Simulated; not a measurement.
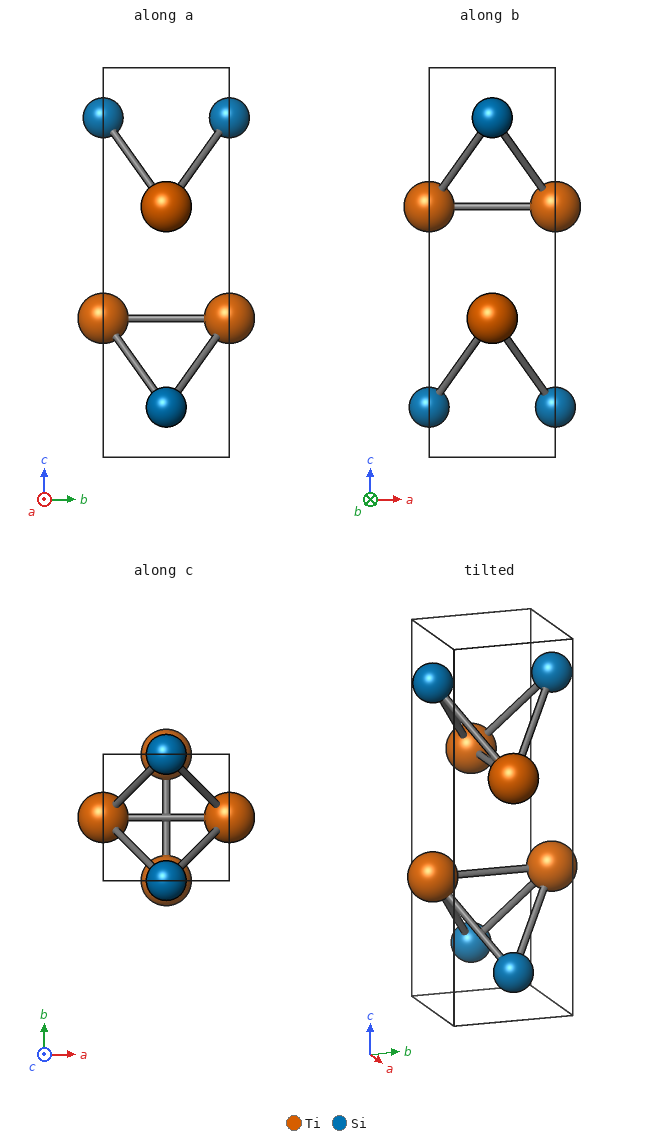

A ball-and-stick rendering, viewed along the a axis, along the b axis, along the c axis and slightly off an axis. The lines enclose the conventional unit cell; boundary atoms appear with their images.

Lattice parameters: a = 2.644 Å, b = 2.644 Å, c = 8.151 Å, α = 90.00°, β = 90.00°, γ = 90.00°.

Q: From the views, write a table of Wyckoff sites, with free fractional coordinates to two decimals.

A: Space group P4/nmm:1 (No. 129).
| atom | site | x | y | z |
| --- | --- | --- | --- | --- |
| Ti | 2c | 0.00 | 0.50 | 0.64 |
| Si | 2c | 0.00 | 0.50 | 0.13 |

The structure was taken from a generated cell, made by putting these elements into a known structure type (the compound may or may not exist in this form). The atoms were relaxed in a fixed cell with the program, DFT, PAW plane waves, PBE.

At this level of theory the cell isn't at rest (compressed, at 9 GPa), so its distances can differ from those at equilibrium, the more so the softer the solid.

The run behind this (4 atoms in its input) took 4.3 min (wall time) on 2 threads (processor not recorded). The command was `dft run input.yaml --threads 2 --pin off --max-ram 2560MiB --backend cpu --events-out ev --progress --plain --runs-dir out`. The program was a development build.
